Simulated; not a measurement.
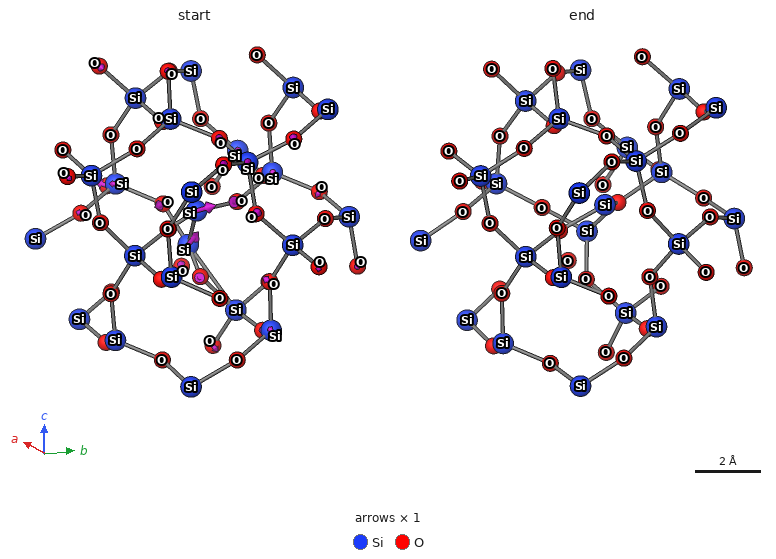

The structure of a defect cell of composition Si₂₅O₄₈ (cell charge +1) before (left) and after (right) a relaxation, at one scale. The purple arrows give the displacements, at their true length.

A ball-and-stick model of the atoms within 5.8 Å of the atom that moves most (axes of the cell of the calculation (origin shifted)), seen from a free direction.

Theory: DFT, PBEsol, PAW, plane waves. Settings: plane-wave cutoff 420 eV; k-point mesh 1 × 1 × 1; mesh shifted by (0.25, 0.25, 0.25); collinear spin; atoms relaxed in a fixed cell; force threshold 0.03 eV/Å; at most 80 steps.

Summarise the run.

Answer. A Si atom moves most: 0.75 Å along [1 3 0]. Largest moves by element: Si 0.75 Å, O 0.52 Å. The cell stays as it was. Among the contacts that change: O–Si 2.418 → 3.410 Å, Si–Si 2.445 → 3.143 Å, O–Si 2.368 → 1.782 Å, O–Si 1.086 → 1.627 Å. New near contacts form, among them: O–Si (2.37 → 1.78 Å). Bond angles that change, for instance: O–Si–O 154.2° → 99.3°, Si–O–Si 155.8° → 117.1°, O–Si–O 147.1° → 111.5°. Over 13 geometry steps the energy falls by 25.557 eV per cell of the calculation. The largest force component goes from 55 to 0.028 eV/Å. The run took 22 s on 1 × NVIDIA GB300 Max-Q with 8 threads of Arm Neoverse-V2, peak memory 1.9 GiB.

Limits of the set-up: the cell is charged, on a uniform background, and energies carry no finite-size correction.
